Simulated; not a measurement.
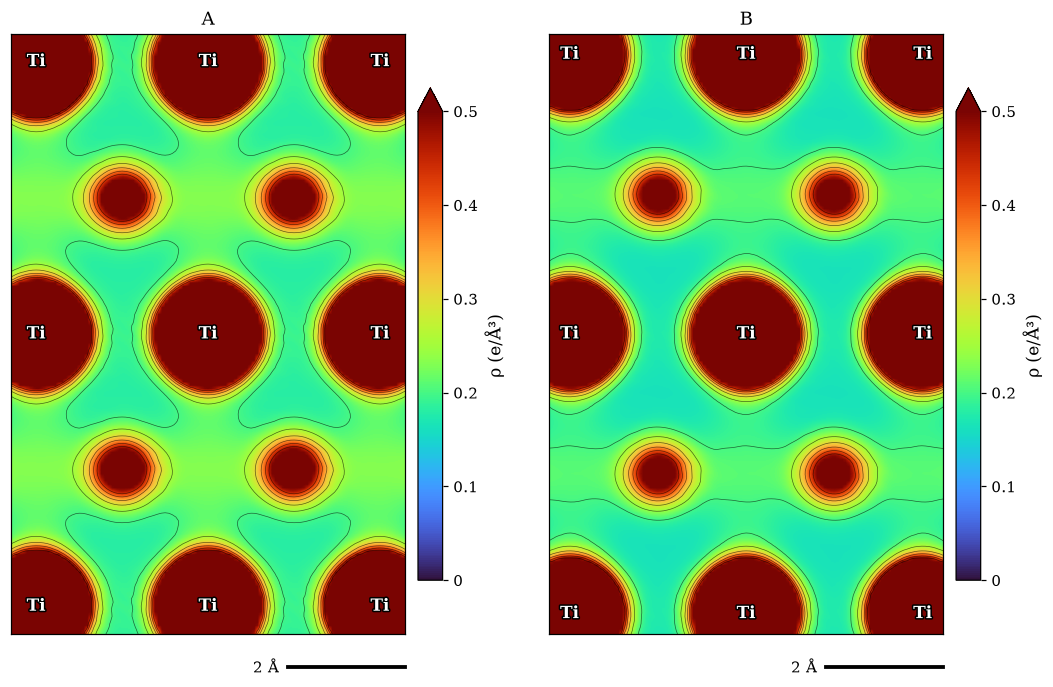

Ti. The valence charge density (pseudo) of two cells that differ in size, on the (101̄) plane of each (indices in the axes of the calculation cell), at one length scale and on one colour scale: B has 18.6 Å³ an atom and A 17.2.

Level of theory: DFT, RPBE, plane waves (420 eV) with PAW, scalar-relativistic.

Core electrons are frozen (PAW), and the valence fields are smoothed inside the atomic spheres.

The larger cell:

```
Ti
1.0
    -2.02301    1.65979    1.48091
     1.65979   -2.02301    1.48091
     3.68105    3.68105   -2.14615
Ti
2
Direct
  0.95846 0.04154 0.00000
  0.79154 0.20846 0.50000
```

The smaller cell: a = 2.928 Å, b = 2.928 Å, c = 5.483 Å, α = 105.47°, β = 105.47°, γ = 120.02°.

What changes from the larger cell to the smaller?

From the larger cell to the smaller, one Ti–Ti contact goes from 3.01 to 2.93 Å, and the density at its midpoint from 0.17 to 0.19 e/Å³; the pressure goes from −3.8 to 4.6 GPa.

Timing: of two timed runs behind this (RPBE equation of state; inputs of 2 atoms), the shorter needed 9.9 s of wall time and the longer 10 s, on 2 threads of Arm Neoverse V2. The hosts were shared, and the program was a development build.
